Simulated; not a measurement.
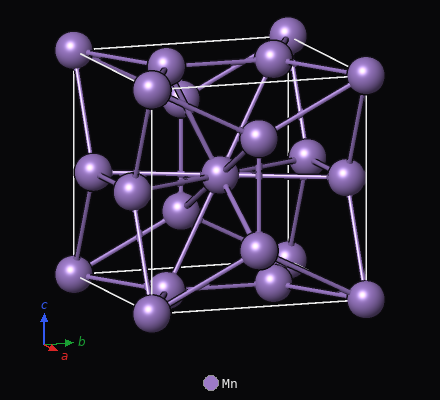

The structure; the drawing may span several cells.

Given this structure, the end point of a relaxation with DFT, PBEsol, plane waves (420 eV) with PAW, scalar-relativistic; the starting structure was generated, so it need not be a known form of this composition, written in its standard cell:

```
Mn
1.0
     4.36675    0.00000    0.00000
     0.00000    4.36675    0.00000
     0.00000    0.00000    4.36675
Mn
8
Direct
  0.00000 0.00000 0.00000
  0.50000 0.50000 0.50000
  0.25000 0.00000 0.50000
  0.75000 0.00000 0.50000
  0.50000 0.25000 0.00000
  0.50000 0.75000 0.00000
  0.00000 0.50000 0.25000
  0.00000 0.50000 0.75000
```

Question: What does the kinematic electron diffraction pattern along [210] look like at 120 kV (B = 0.3 Å²)?

Answer: The spots form a rectangular net whose two shortest vectors correspond to d = 4.37 Å and 1.95 Å, 90.0° apart. They are 0 0 1 (itself extinct) and 1 -2 0. The pattern has symmetry 2mm. A glide plane extinguishes reflections such as 1 -2 -2, 1 -2 2; a screw axis and a glide plane both extinguish reflections such as 0 0 1, 0 0 3, 0 0 5; reflections such as 1 -2 -6, 3 -6 2 are allowed by the space group but vanish because the atoms sit on special positions; reflections such as 2 -4 -2, 2 -4 2 are allowed by the space group alone, but for these atoms absent or too weak to see.

Strongest reflections with d > 0.80 Å, one of each family (|F|² from tabulated Gaussian fits of the electron scattering factors, times a small damping for the curvature of the Ewald sphere):

```json
{"hkl": "0 0 2", "d (Å)": "2.183", "I (strongest = 100)": "100"}
{"hkl": "0 0 4", "d (Å)": "1.092", "I (strongest = 100)": "82"}
{"hkl": "1 -2 0", "d (Å)": "1.953", "I (strongest = 100)": "80"}
{"hkl": "1 -2 1", "d (Å)": "1.783", "I (strongest = 100)": "67"}
{"hkl": "1 -2 3", "d (Å)": "1.167", "I (strongest = 100)": "25"}
{"hkl": "2 -4 0", "d (Å)": "0.976", "I (strongest = 100)": "15"}
```

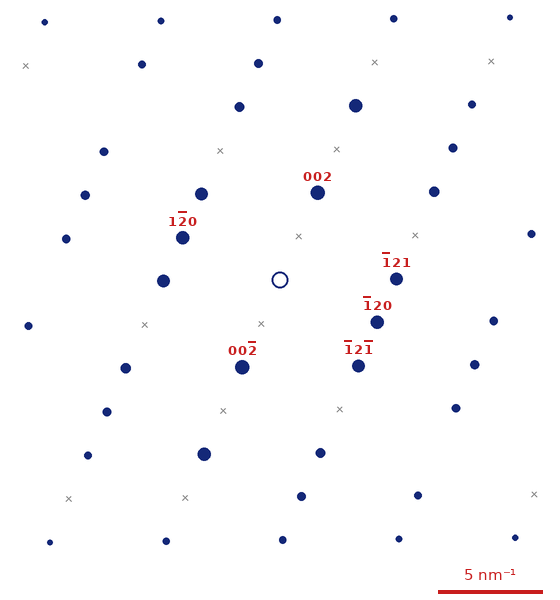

Calculated pattern, seen from the source side with [210] pointing towards the source; crosses mark the places of extinct reflections.

Time and hardware: the PBEsol relaxation behind this (8 atoms in its input) took 12 s (wall time) on 4 threads of Arm Neoverse V2, with a peak memory of 0.53 GiB. Command: `dft run input.yaml --threads 4 --pin off --max-ram 8192MiB --backend cpu --events-out ev --progress --plain --runs-dir out`. The host was shared, and the program was a development build.
